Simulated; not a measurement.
Consider LaF$_{3}$ (slab).

```
CELL_PARAMETERS angstrom
4.19859 0.00000 0.00000
0.00000 7.38330 0.00000
0.00000 0.00000 24.69623
ATOMIC_POSITIONS crystal
La 0.00000 0.25000 0.32211
F 0.00000 0.95862 0.29982
F 0.00000 0.54138 0.29982
F 0.50000 0.75000 0.35017
F 0.50000 0.25000 0.35777
La 0.00000 0.75000 0.38771
F 0.00000 0.42109 0.40553
F 0.00000 0.07891 0.40553
La 0.50000 0.25000 0.46378
F 0.50000 0.92634 0.45053
F 0.50000 0.57366 0.45053
F 0.00000 0.75000 0.49162
F 0.00000 0.25000 0.50838
La 0.50000 0.75000 0.53622
F 0.50000 0.42634 0.54947
F 0.50000 0.07366 0.54947
La 0.00000 0.25000 0.61229
F 0.00000 0.92109 0.59447
F 0.00000 0.57891 0.59447
F 0.50000 0.75000 0.64223
F 0.50000 0.25000 0.64983
La 0.00000 0.75000 0.67789
F 0.00000 0.45862 0.70018
F 0.00000 0.04138 0.70018
```

Theory: DFT PBE, scalar-relativistic, plane waves, PAW.

> What will maps of the valence pseudo-density and electron localisation function show?

La–F (2.22 Å): ρ is about 0.64 e/Å³ halfway; the ELF is about 0.35 at the midpoint and 0.20 at its lowest between the atoms: a closed-shell, largely ionic contact.
La–F (2.42 Å): ρ at the midpoint is about 0.42 e/Å³, with its minimum of 0.36 e/Å³ about 1.3 Å from La; the ELF is about 0.25 at the midpoint and 0.15 at its lowest between the atoms (an ionic contact with no shared pair).
La–F (2.47 Å): ρ is about 0.37 e/Å³ halfway, with its minimum of 0.32 e/Å³ about 1.4 Å from La; the ELF is about 0.20 at the midpoint and 0.10 at its lowest between the atoms; an ionic contact with no shared pair.
La–F (2.57 Å): the density is about 0.29 e/Å³ at the midpoint, with its minimum of 0.25 e/Å³ about 1.4 Å from La; the ELF is about 0.15 at the midpoint: an ionic contact with no shared pair.

> Does the calculation give a band gap?

It is gapped, with a Kohn–Sham gap of 5.4 eV at the computed k-points (the band edges may lie off the mesh, which would make the gap smaller).

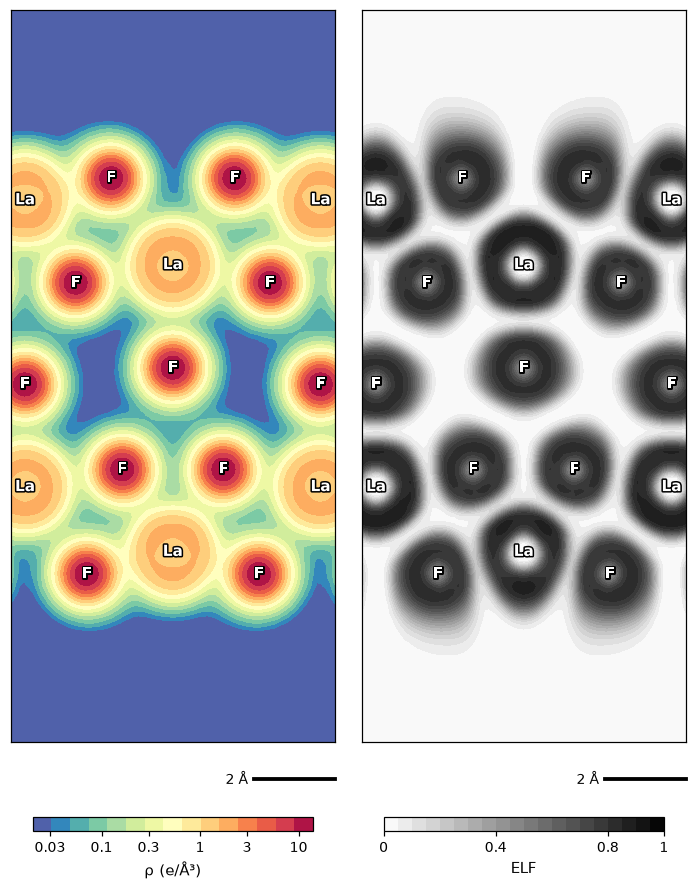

Computed valence pseudo-density and electron localisation function on the (100) plane of the calculation cell, a cut from vacuum to vacuum, in this order. 

In a PAW calculation such maps are meaningful between the atoms, not at the nuclei.

The PBE single point behind this (24 atoms in its input) needed 6.6 min of wall time on 4 threads of Arm Neoverse V2, with a peak memory of 5.6 GiB. Command: `dft run input.yaml --threads 4 --pin off --max-ram 10240MiB --backend cpu --events-out ev --progress --plain --runs-dir out`. The host was shared with other jobs. The program was a development build.
